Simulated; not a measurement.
## Single-point calculation, with input and output: CdAg$_{2}$SnS$_{4}$

CdAg$_{2}$SnS$_{4}$ (I-42m, 8 atoms in the cell), computed with DFT, PBE, plane waves, PAW, no spin polarisation.

The structure was built on a prototype by a generator; it need not be a known phase. The geometry comes from this level: r2SCAN (a point of a series of volumes). It belongs to a series of runs on one base structure; here: volume -4%. Figures and captions count atoms from 1; the log counts them from 0 in places.

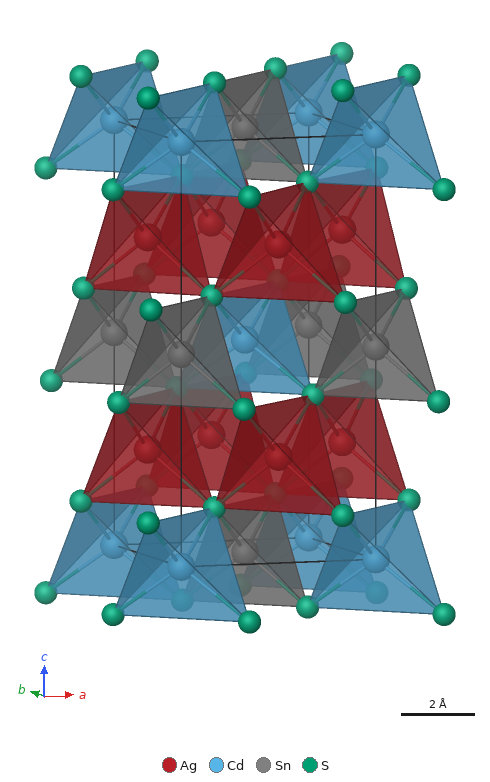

Figure 1. The structure (polyhedral view of the cell 2 times as large as that of the calculation, set on its symmetry axes, seen slightly off an axis; polyhedra are completed across the faces of the cell). An atom can appear more than once, as a periodic image.

Input file:
```yaml
crystal:
  lattice:
    - [-2.8322525654, 2.8322525654, 5.8830364906]
    - [2.8322525654, -2.8322525654, 5.8830364906]
    - [2.8322525654, 2.8322525654, -5.8830364906]
  atoms:
    - { symbol: Ag, position: [0.75, 0.25, 0.5] }
    - { symbol: Ag, position: [0.25, 0.75, 0.5] }
    - { symbol: Cd, position: [0.0, 0.0, 0.0] }
    - { symbol: Sn, position: [0.5, 0.5, 0.0] }
    - { symbol: S, position: [0.8605830375, 0.8605830375, 0.4788737099] }
    - { symbol: S, position: [0.1394169625, 0.6182906724, 0.0] }
    - { symbol: S, position: [0.6182906724, 0.1394169625, 0.0] }
    - { symbol: S, position: [0.3817093276, 0.3817093276, 0.5211262901] }
kpoints:
  mp_grid: { grid: [2, 2, 2] }
hamiltonian:
  xc: pbe
scf:
  occupations: { method: fermi_dirac, width: 0.02 }
  n_extra_bands: 6
output:
  forces: true
  stress: true
  eigenvalues: true
basis:
  ecutwfc: 260
```

Run on 2 threads of Arm Neoverse V1, 24 GiB of memory available, shared host.

Command:
```bash
dft run input.yaml --threads 2 --pin off --max-ram 3686MiB --backend cpu --events-out ev --progress --plain --runs-dir out
```

Log:
```
Warning: basis.ecutwfc = 260 eV is below the records' recommended 420 eV, and the density's cutoff is lower with it unless basis.ecutrho_ratio is high enough to keep the records' density cutoff: compare with a run at a higher cutoff
scf.n_extra_bands = 6 over 48 filled bands (N_el = 96.0): the run solves 54 bands
Engine: dft, aarch64-unknown-linux-gnu
Pseudopotentials: kind: paw
Pseudopotential: Ag, paw, valence charge 19, recommended cutoff 420 eV (normal), Ag.paw
Pseudopotential: Cd, paw, valence charge 20, recommended cutoff 420 eV (normal), Cd.paw
Pseudopotential: Sn, paw, valence charge 14, recommended cutoff 420 eV (normal), Sn.paw
Pseudopotential: S, paw, valence charge 6, recommended cutoff 420 eV (normal), S.paw
Functional definition: PBE
  parameter kappa = 0.804
  parameter beta = 0.06672455060314922
  exchange = pbe_x(kappa = kappa, mu = beta*pi^2/3)
  correlation = pbe_c(beta = beta)
Crystal: 8 atoms, lattice volume = 188.767 Å³
Basis set: ecut = 260 eV, 1815 PW (Γ), exchange–correlation on 80×80×80 points (8 copies of the dense FFT grid, shifted against one another)
Bands: 54, of which v1, the nominal top of the filled ones, is band 48 counted from 1 (47 counted from 0)
Symmetry: 8 space group operations
Space group: I-42m (ITA 121), of the structure as read, at distance tolerance 5.7e-5 Å
k-points: 4 of 8
Non-local potential: Ag, projectors of the file, l = 0: 3, l = 1: 2, l = 2: 2, l = 3: 1
Non-local potential: Cd, projectors of the file, l = 0: 3, l = 1: 2, l = 2: 2, l = 3: 1
Non-local potential: Sn, projectors of the file, l = 0: 2, l = 1: 2, l = 2: 2, l = 3: 2
Non-local potential: S, projectors of the file, l = 0: 2, l = 1: 2, l = 2: 2
PAW form: soft (Blöchl's): semilocal exchange-correlation on the pseudo side does not see the compensation charge
PAW one-centre angular grid: Ag, 590 points (default); XC on 64 Gauss nodes
PAW one-centre angular grid: Cd, 590 points (default); XC on 64 Gauss nodes
PAW one-centre angular grid: Sn, 590 points (default); XC on 64 Gauss nodes
PAW one-centre angular grid: S, 110 points (default); XC on 64 Gauss nodes
Initial density: superposition of atomic densities (neutral atoms: chi_scale 0, normalization atom), corrected by the library's trained network
Initial wavefunctions: pseudopotential atomic-orbital guess
Functional: x = pbe(κ = 0.804, μ = 0.2195149727645171), c = pbe(β = 0.06672455060314922)
SCF iter   1: F=—  HF=-33067.370902 eV  |F-HF|=—  |Δ(HF+E_count)|=         —  Δρ=1.54e-2  dr2=1.69e-1  ethr=1.77e-3  ⟨swp⟩=7.2  Hψ=893  notcnv=0
preconditioner: auto → Resta (q_TF=auto, 2.438 Å⁻¹)  ε∞=5.3  [insulator: Δε(μ)=0.358 eV  Ē_g=11.121 eV  σ=0.020 eV  W_gap=1.00  n_scr=36 (ndim 8)  ℏωp=22.9 eV  f_vac=0.087  D(μ)=0.00/eV (n_scr^D=0)  ε∞_Penn≈5.3]
SCF iter   2: F=—  HF=-33067.300617 eV  |F-HF|=—  |Δ(HF+E_count)|=   7.03e-2  Δρ=4.94e-3  dr2=1.99e-2  ethr=1.76e-4  ⟨swp⟩=2.0  Hψ=467  notcnv=0  defer=5
SCF iter   3: F=—  HF=-33067.302968 eV  |F-HF|=—  |Δ(HF+E_count)|=   2.35e-3  Δρ=2.39e-3  dr2=4.86e-3  ethr=2.07e-5  ⟨swp⟩=2.2  Hψ=325  notcnv=0  defer=5
SCF iter   4: F=—  HF=-33067.303852 eV  |F-HF|=—  |Δ(HF+E_count)|=   8.84e-4  Δρ=8.12e-4  dr2=8.43e-4  ethr=5.06e-6  ⟨swp⟩=2.2  Hψ=334  notcnv=0  defer=5
SCF iter   5: F=—  HF=-33067.303761 eV  |F-HF|=—  |Δ(HF+E_count)|=   9.09e-5  Δρ=1.36e-4  dr2=3.04e-5  ethr=8.78e-7  ⟨swp⟩=2.0  Hψ=319  notcnv=0  defer=5
SCF iter   6: F=—  HF=-33067.303771 eV  |F-HF|=—  |Δ(HF+E_count)|=   9.87e-6  Δρ=3.53e-5  dr2=4.23e-6  ethr=3.17e-8  ⟨swp⟩=2.0  Hψ=287  notcnv=0  defer=5
SCF iter   7: F=—  HF=-33067.303775 eV  |F-HF|=—  |Δ(HF+E_count)|=   3.27e-6  Δρ=1.15e-5  dr2=3.69e-7  ethr=4.40e-9  ⟨swp⟩=2.0  Hψ=323  notcnv=0  defer=5
SCF iter   8: F=-33067.303775 eV  HF=-33067.303775 eV  |F-HF|=1.19e-8  |Δ(HF+E_count)|=   3.15e-7  Δρ=2.96e-6  dr2=1.98e-8  ethr=1.04e-10  ⟨swp⟩=9.0  Hψ=916  notcnv=0
SCF 1 converged in 8 iterations: F = -33067.303775 eV  dr2 = 1.98e-8
  greatest PAW one-centre occupation: 1.002 electrons in one spin orbital (limit 2), on the Cd atom at site 2 (counted from 0), in its partial waves of l = 1
```

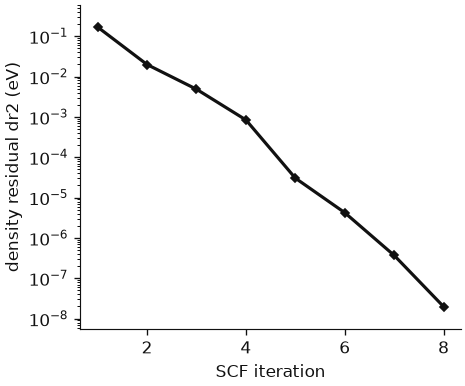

Figure 2. Convergence of the self-consistent field: density residual dr2 against the SCF iteration. The residual falls at every step.

```
SCF converged after 8 iterations
Free energy (F): -33067.303775 eV
Harris-Foulkes:  -33067.303775 eV  (|F-HF|=1.19e-8)
Internal energy: -33067.303767 eV  (E = F + TS)
E sigma→0 (E₀):  -33067.303771 eV
Entropy (-TS):   -0.000007 eV (-0.001 meV/atom)
Fermi energy:    8.071207 eV
--- Per-component energies (eV) ---
  E_band       = -1393.761721
  E_kinetic    = 2203.646086
  E_local      = -12121.526286  (includes V_loc(G=0)·N_el)
  E_nonlocal   = 260.716259
  E_hartree    = 5578.388982
  E_xc         = -1320.335421
  E_vxc        = -1141.191199  (∫ρ·V_xc dr)
  E_paw        = -18429.713152  (= ΣΔE_a)
  E_vpaw       = -1752.190013  (= ΣTr[D̂ρ^β])
  E_aug_tail   = 0.003995  (compensation charges beyond the density's cutoff)
  E_ewald      = -9238.484232
  E_smearing   = -0.000007  (= −TS)
  E_closure    = -0.000000  (closes the sum)
  Σ components = -33067.303775   (vs F -33067.303775, Δ=0.00e0)
--- Forces (eV/Å), atoms counted from 1 ---
  atom   1  Ag    -0.00000000     0.00000000     0.00000000
  atom   2  Ag     0.00000000     0.00000000     0.00000000
  atom   3  Cd    -0.00000000     0.00000000     0.00000000
  atom   4  Sn     0.00000000     0.00000000     0.00000000
  atom   5  S      0.15949486     0.15949486     0.22743973
  atom   6  S      0.15949486    -0.15949486    -0.22743973
  atom   7  S     -0.15949486     0.15949486    -0.22743973
  atom   8  S     -0.15949486    -0.15949486     0.22743973
  max |Σ_I F_I| component: 5.55e-17 eV/Å
--- Stress (GPa, compression-positive) ---
        4.890766       0.000000       0.000000
        0.000000       4.890766       0.000000
        0.000000       0.000000       4.714066
  P = ⅓ Tr σ = 4.8319 GPa (48.319 kbar)
--- Band table (eV) ---
  k-point 0: bands = ["-94.7345", "-83.1043", "-83.1039", "-55.7378", "-55.6878", "-55.6878", "-46.5321", "-46.5321", "-46.5302", "-46.5302", "-46.5081", "-46.4950", "-14.1713", "-14.1713", "-14.1560", "-14.0787", "-14.0634", "-5.8449", "-4.6628", "-4.5980", "-4.5980", "-0.4975", "-0.4238", "-0.4125", "-0.4125", "-0.3679", "0.5169", "2.9744", "2.9840", "3.5811", "3.5811", "3.7433", "3.7433", "3.7646", "3.8307", "3.9752", "4.8036", "4.8255", "5.0689", "5.0689", "5.3601", "5.4971", "5.5736", "5.5736", "5.7176", "7.5221", "7.8653", "7.8653", "8.2632", "10.5812", "11.3861", "12.0196", "12.1513", "12.1513"]
  k-point 1: bands = ["-94.7344", "-83.1043", "-83.1040", "-55.7383", "-55.6879", "-55.6843", "-46.5346", "-46.5286", "-46.5280", "-46.5262", "-46.5047", "-46.4995", "-14.1742", "-14.1699", "-14.1596", "-14.0763", "-14.0533", "-5.4745", "-4.7661", "-4.7552", "-4.7522", "-0.5059", "-0.4437", "-0.4252", "-0.3995", "-0.3115", "0.5351", "2.3677", "2.7966", "3.0150", "3.6935", "3.7369", "3.7808", "3.9954", "4.0707", "4.3514", "4.5180", "4.6732", "4.8689", "4.8695", "5.5018", "5.5621", "5.9836", "6.2880", "6.6010", "7.1671", "7.4606", "7.6458", "9.2019", "10.4971", "10.9009", "12.6997", "12.8764", "13.1199"]
  k-point 2: bands = ["-94.7339", "-83.1041", "-83.1041", "-55.7370", "-55.6862", "-55.6838", "-46.5296", "-46.5296", "-46.5270", "-46.5269", "-46.5007", "-46.5006", "-14.1735", "-14.1717", "-14.1537", "-14.0721", "-14.0560", "-5.5610", "-4.8678", "-4.6830", "-4.6651", "-0.7192", "-0.4437", "-0.4031", "-0.3748", "-0.3321", "0.9315", "3.0074", "3.1533", "3.3254", "3.4807", "3.5536", "3.7937", "3.8714", "4.0580", "4.0775", "4.2934", "4.6200", "4.7687", "5.0056", "5.1502", "5.4047", "6.1702", "6.3221", "6.5386", "6.5726", "7.1195", "7.1710", "10.1501", "11.2976", "11.6275", "12.0848", "12.4918", "12.6450"]
  k-point 3: bands = ["-94.7346", "-83.1043", "-83.1041", "-55.7382", "-55.6871", "-55.6871", "-46.5322", "-46.5322", "-46.5287", "-46.5287", "-46.5021", "-46.5019", "-14.1720", "-14.1720", "-14.1559", "-14.0766", "-14.0610", "-5.6484", "-4.9315", "-4.6009", "-4.6009", "-0.4723", "-0.4660", "-0.4160", "-0.4160", "-0.3697", "0.5113", "2.7582", "3.3037", "3.3037", "3.4952", "3.6200", "3.8064", "3.8064", "4.1196", "4.2785", "4.6024", "4.8142", "5.3042", "5.4927", "5.4927", "5.6103", "5.9697", "6.0800", "6.0800", "6.2002", "7.1865", "7.1865", "9.9139", "10.5257", "10.6482", "10.6482", "11.0956", "12.2479"]
```

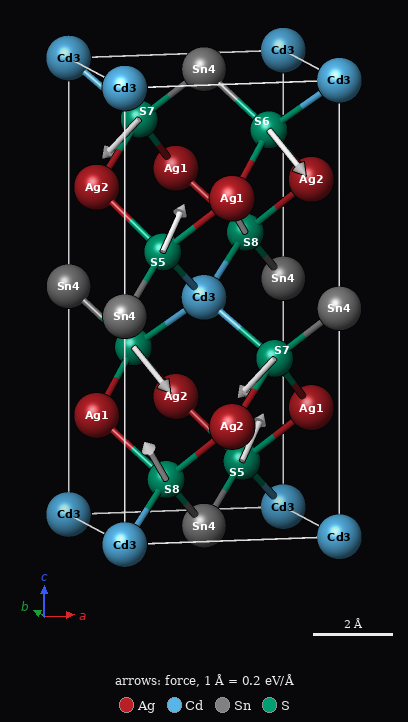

Figure 3. Forces on the atoms as white arrows (ball-and-stick view of the cell 2 times as large as that of the calculation, set on its symmetry axes, seen slightly off an axis; atoms are numbered from 1 in the order of the input). The largest act on all 4 S atoms (0.32 eV/Å). 

Key numbers:

- outcome: converged
- space group (tolerance 0.01 Å): I-42m (121)
- electrons treated: 96
- free energy: −33067.3038 eV
- Fermi energy: 8.071 eV
- band gap: 0.40 eV
- pressure: 4.83 GPa
- largest force (length of the vector): 0.320 eV/Å
- wall time: 1.4 s (CPU time 2.5 s)
- peak memory: 0.38 GiB

Remarks:

The program warns: the cutoff is below the recommended one. The k-point mesh is coarse for a cell of this size, so the results may not be converged.
